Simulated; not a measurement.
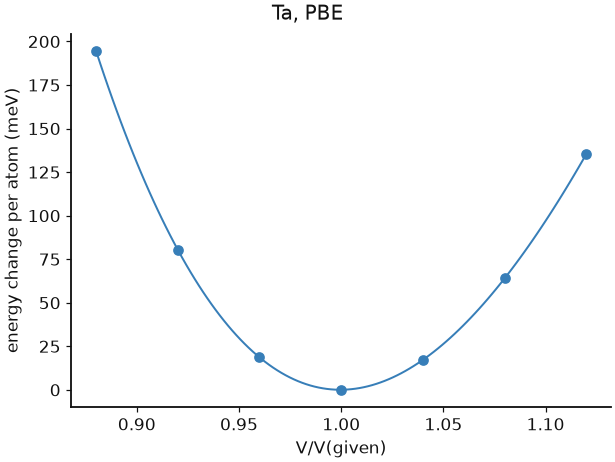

The figure shows the energy change per atom against V/V(given) for Ta, space group Fm-3m (No. 225).

Structure:
```xyz
1
Lattice="0.0000 2.1115 2.1115 2.1115 0.0000 2.1115 2.1115 2.1115 0.0000" Properties=species:S:1:pos:R:3 pbc="T T T"
Ta    0.0000    0.0000    0.0000
```

Calculation: plane-wave DFT, scalar-relativistic PAW made under PBE with cores redone for the functional, no dispersion; the given relaxed cell is scaled uniformly, energy at zero smearing counts from the unscaled cell, pressure at the given Fermi-Dirac smearing is positive in compression. Level: PBE, no spin polarisation.

- wave cutoff: 420 eV
- smearing width: 0.1 eV
- k mesh: 14×14×14

V(given) is 18.83 Å³/atom.

This calculation gives: equilibrium volume 18.82 Å³/atom and bulk modulus 190 GPa.

Now the level changes from PBE to r2SCAN, each curve being scaled from that level's own relaxed cell. The second calculation uses wave cutoff 500 eV. How do these quantities change?

The equilibrium volume falls from 18.82 to 18.62 Å³/atom (−1.1 %) and the bulk modulus rises from 190 to 198 GPa (+4.2 %).

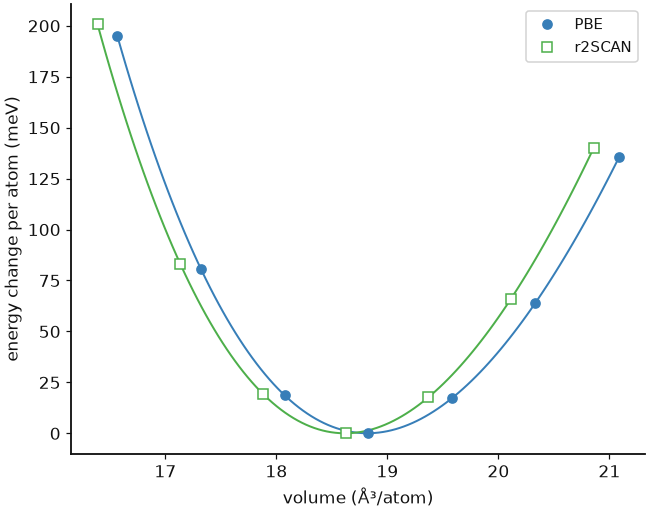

The two results together.

V0 and the bulk modulus come from third-order Birch–Murnaghan fits.

Wall time of the runs: PBE equation of state (7 runs), 1.7 to 3.3 s each; r2SCAN equation of state (7 runs), 4.4 to 6.5 s each. They ran on one thread of Intel Xeon Platinum 8259CL (Skylake/Cascade Lake). This isn't a like-for-like benchmark. The hosts were shared with other jobs. The program was a development build.
